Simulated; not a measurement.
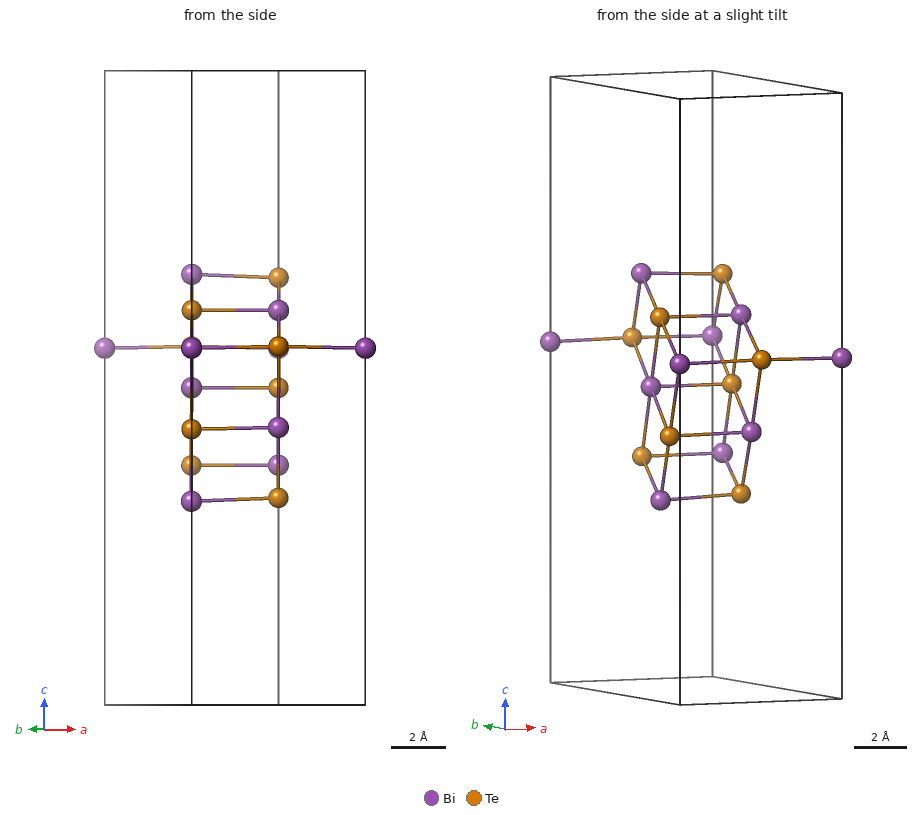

A ball-and-stick picture of a periodic slab, seen from the side and from the side at a slight tilt. The surface normal points up in side views; the box is the simulation cell.

The cell holds 7 Bi, 7 Te. The slab was cut from bulk BiTe (Fm-3m).

**What is exposed at the top and at the bottom?**

The top face ends in Bi and Te, the bottom face in Bi and Te. The two faces are alike.

**Give the thickness from the bottom atom to the top atom.**

About 8 Å from the lowest to the highest atom, with about 15 Å of vacuum to the next image.

**Write the layer sequence, upper face first.**

Seven planes: BiTe / BiTe / BiTe / BiTe / BiTe / BiTe / BiTe.

**On which plane does the slab lie?**

(2 1 0).

All computed values are from the program, DFT PBE, scalar-relativistic, plane waves, PAW. Settings: a basis cut at 420 eV, k-points on a 6×5×1 grid, Gaussian smearing of 0.1 eV, no spin polarisation.

**State the work functions.**

4.03 eV on both faces.

Its origin is a structure type filled with these elements by a generator (whether the compound takes this form wasn't checked); a slab was cut from it. The atoms were relaxed in a fixed cell with DFT PBE, scalar-relativistic, plane waves, PAW.

A run of the PBE relaxation behind this (14 atoms in its input) needed 3.4 min on 8 threads of Arm Neoverse V2, with a peak memory of 5.7 GiB. The command was `dft run input.yaml --threads 8 --pin off --max-ram 15360MiB --backend cpu --events-out ev --progress --plain --runs-dir out`. The host was shared with other jobs. The program was a development build.
